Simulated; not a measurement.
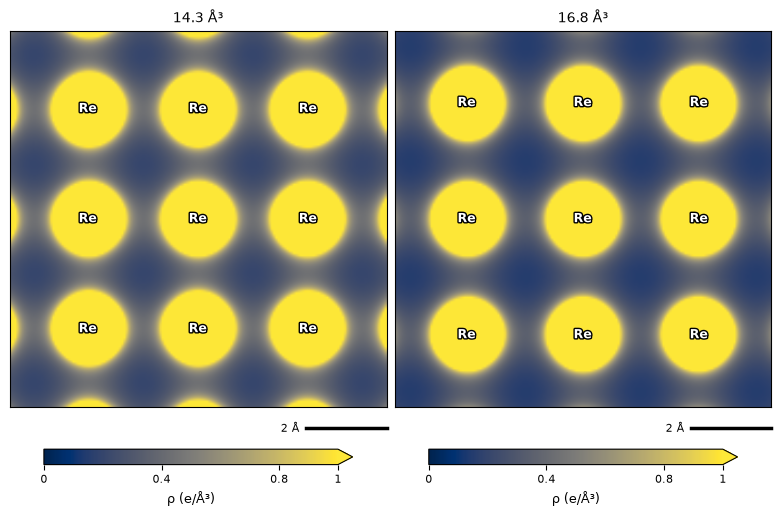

Re. The valence pseudo-density of cells scaled evenly to different volumes (given per atom above each panel), on the (101) plane of each (indices in the axes of the cell below), at one length scale and on one colour scale.

A generated structure, not necessarily the stable one; computed without spin polarisation.

All numbers below come from DFT, BLYP, plane waves (420 eV) with PAW, scalar-relativistic.

Core electrons are frozen (PAW), and the valence fields are smoothed inside the atomic spheres.

The largest cell:

```xyz
1
Lattice="0.0000 2.0342 2.0342 2.0342 0.0000 2.0342 2.0342 2.0342 0.0000" Properties=species:S:1:pos:R:3 pbc="T T T"
Re    0.0000    0.0000    0.0000
```

| volume (Å³/atom) | Re–Re contact in the plane (Å) | ρ at its midpoint (e/Å³) | pressure (GPa) | 
| --- | --- | --- | --- |
| 14.34 | 2.727 | 0.443 | 32.5 | 
| 16.21 | 2.841 | ? | ? | 
| 16.83 | 2.877 | 0.352 | −20.7 | 

What values belong in the row with question marks?

Answer. Over the known rows ln ρ falls by 1.53 per Å of Re–Re distance (the line through the two), which gives 0.372 e/Å³ at 2.841 Å; the calculation gives 0.372 e/Å³. For the pressure, a straight line in volume between the neighbouring rows gives −7.5 GPa; the calculation gives −11.5, lower because pressure rises ever faster on compression.

Run times: 3 timed runs behind this (BLYP equation of state) took 0.61 to 0.69 s of wall time each, on 2 threads of Intel Xeon 6975P-C (Granite Rapids). The hosts were shared with other jobs. The program was a development build.
